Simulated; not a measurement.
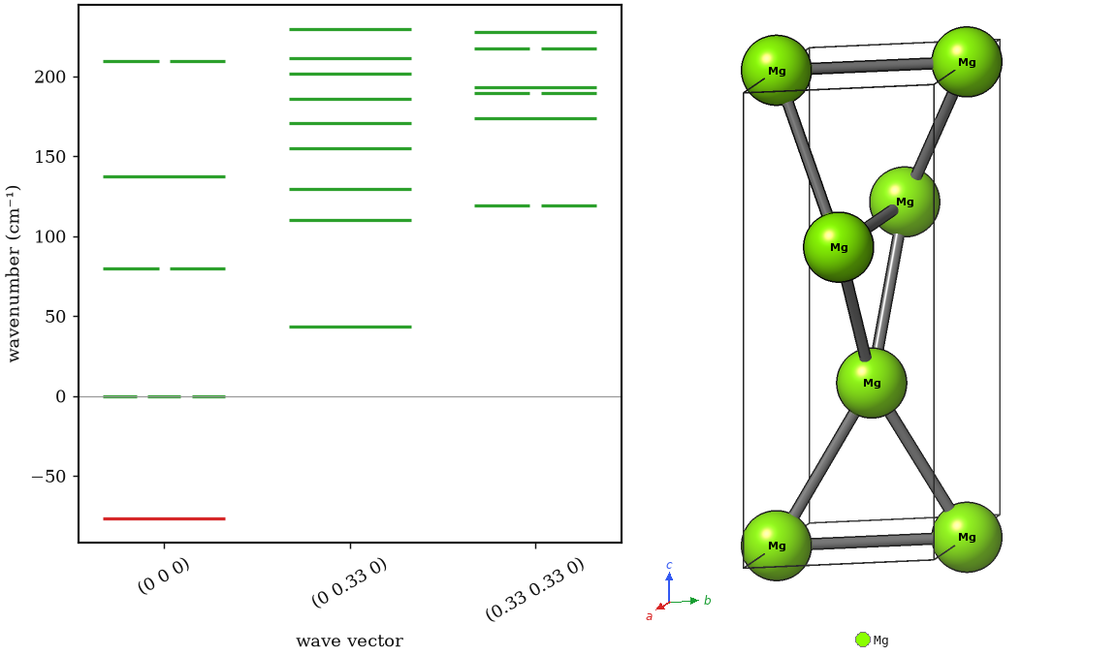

Figure. Phonon frequencies at several wave vectors (in fractions of the reciprocal vectors of the given cell) for Mg, space group P6_222 (No. 180). Imaginary frequencies are drawn as negative. The cell is drawn beside the plot.

Imaginary modes appear at (0 0 0), the softest at 76.7i cm⁻¹, so the structure is dynamically unstable. The highest mode among the wave vectors computed lies at 229.5 cm⁻¹, at (0 0.33 0).

Method: harmonic phonon frequencies at the irreducible points of a q mesh with atoms at rest in the given cell, q in fractions of the reciprocal cell vectors, no long-range term at q = 0, imaginary frequencies are negative, the first points where there are many; plane waves with PAW datasets. Level: PBE, no spin polarisation.

wave cutoff 420 eV; k mesh 18×18×6; occupations Fermi–Dirac; smearing width 0.15 eV; pressure 0 GPa; phonon method linear response; q mesh 3×3×1.

The given structure:
```xyz
3
Lattice="3.1764 0.0000 0.0000 -1.5882 2.7508 0.0000 0.0000 0.0000 8.0692" Properties=species:S:1:pos:R:3 pbc="T T T"
Mg    0.7941    1.3754    2.6897
Mg    1.5882    0.0000    0.0000
Mg   -0.7941    1.3754    5.3794
```

Limits of the calculation: levels loosely converged; metal sensitive to the k mesh; vibrations at or below zero.

Cost: the PBE phonon run behind this took 9.3 min (wall time) on 4 threads of AMD EPYC (Zen 3), with a peak memory of 3.6 GiB. Launch command: `dft run input.yaml --threads 4 --pin off --max-ram 8192MiB --backend cpu --events-out ev --progress --plain --runs-dir out`. The host was shared, so the time is rough. The program was a development build.
